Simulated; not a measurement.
Sr (P6_3/mmc, No. 194): the end point of a relaxation with DFT, PBE, plane waves (420 eV) with PAW, scalar-relativistic; the starting structure was generated, so it need not be a known form of this composition.

```cif
data_structure
_symmetry_space_group_name_H-M 'P6_3/mmc'
_symmetry_Int_Tables_number 194
_cell_length_a 4.2715
_cell_length_b 4.2715
_cell_length_c 6.9995
_cell_angle_alpha 90.000
_cell_angle_beta 90.000
_cell_angle_gamma 120.000
_cell_volume 110.60
loop_
_atom_site_label
_atom_site_type_symbol
_atom_site_symmetry_multiplicity
_atom_site_Wyckoff_symbol
_atom_site_fract_x
_atom_site_fract_y
_atom_site_fract_z
_atom_site_occupancy
Sr1 Sr 2 c 0.33333 0.66667 0.25000 1
```

What will a dark-field STEM-like image along [100] show? Simulation: incoherent imaging, intensity Z^1.7 per atom, probe width 1.30 Å, thin sample. The probe carries 15 % of its weight in a tail 2.5 times as wide. Shot noise and the speckle of an amorphous layer were added.

The columns repeat on a rectangular net of 3.70 × 7.00 Å (plane group p2mg). All columns are alike (Sr). The shortest distance between visible columns is 3.70 Å in projection. Along the beam the structure repeats every 4.27 Å (by the cell; the image doesn't show it).

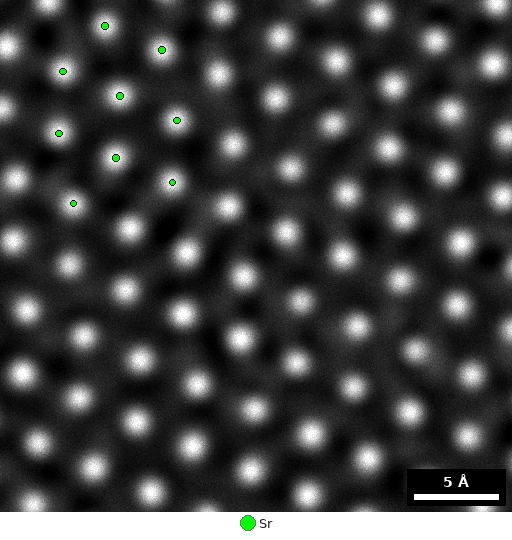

The simulated image, with the columns of the model marked in one corner.

Time and hardware: the PBE relaxation behind this (2 atoms in its input) took 21 s on one thread of Intel Xeon Platinum 8259CL (Skylake/Cascade Lake). Launch command: `dft run input.yaml --threads 1 --pin off --max-ram 3584MiB --backend cpu --events-out ev --progress --plain --runs-dir out`. The host was shared, so the time is rough. The program was a development build.
